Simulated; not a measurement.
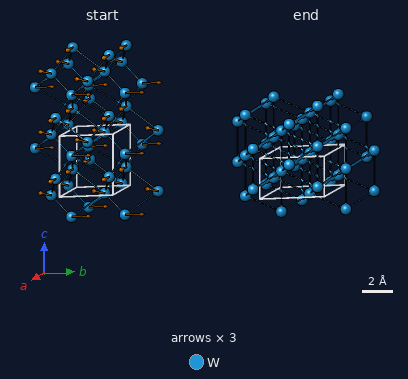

The structure of crystalline W (built on the trigonal selenium_152 type) (coarse preliminary run) before (left) and after (right) a relaxation, at one scale. The orange arrows give the displacements (the part carried along by the change of the cell is left out), 3 times their true length.

The picture is a ball-and-stick view of the cell of the calculation, repeated 1 × 1 × 2 with one cell outlined, seen slightly off an axis.

Case: trigonal selenium type (P3_121, No. 152).

Level of theory: DFT PBEsol, scalar-relativistic, plane waves, PAW. (plane-wave cutoff 420 eV; k-point mesh 6 × 6 × 4; occupations gaussian; smearing width 0.1 eV; no spin polarisation; cell and atoms relaxed; force threshold 0.04 eV/Å; at most 70 steps)

Q: Describe what moved and what it gained.

A: After 14 accepted moves (17 points after the start) the energy has fallen by 13.603 eV per cell of the calculation. Largest force component: 18 eV/Å at the start, under 0.0001 eV/Å at the end. Pressure: 96.37 GPa at the start and 0.02 GPa at the end. The line search rejected the trial step at point 10 of the run, counted from 0. At 2 points the geometry stayed and the basis and grid were re-selected for the new cell (energy shift of 53.5 meV per cell of the calculation at most each time). The largest moves relative to the cell, 0.48 Å, are those of W atoms. The volume changes by −3.2 %, with a = b 3.675 → 4.432 Å (+20.6 %), c 4.169 → 2.773 Å (−33.5 %). Near-neighbour distances that change, for instance: W–W 4.169 → 2.773 Å, W–W 1.997 → 2.721 Å, W–W 3.762 → 3.157 Å, W–W 2.892 → 2.721 Å. Bond angles that change, for instance: W–W–W 103.1° → 70.9°, W–W–W 78.9° → 109.1°, W–W–W 99.0° → 70.9°. The space group (tolerance 0.01 Å) goes from P3_121 (No. 152) to R-3m (No. 166).

Limits of the set-up: the k-point mesh may be coarse for a cell with partly filled bands.

Timing: the PBEsol cell relaxation behind this (3 atoms in its input) took 62 s of wall time on one thread (processor not recorded). The program was a development build.
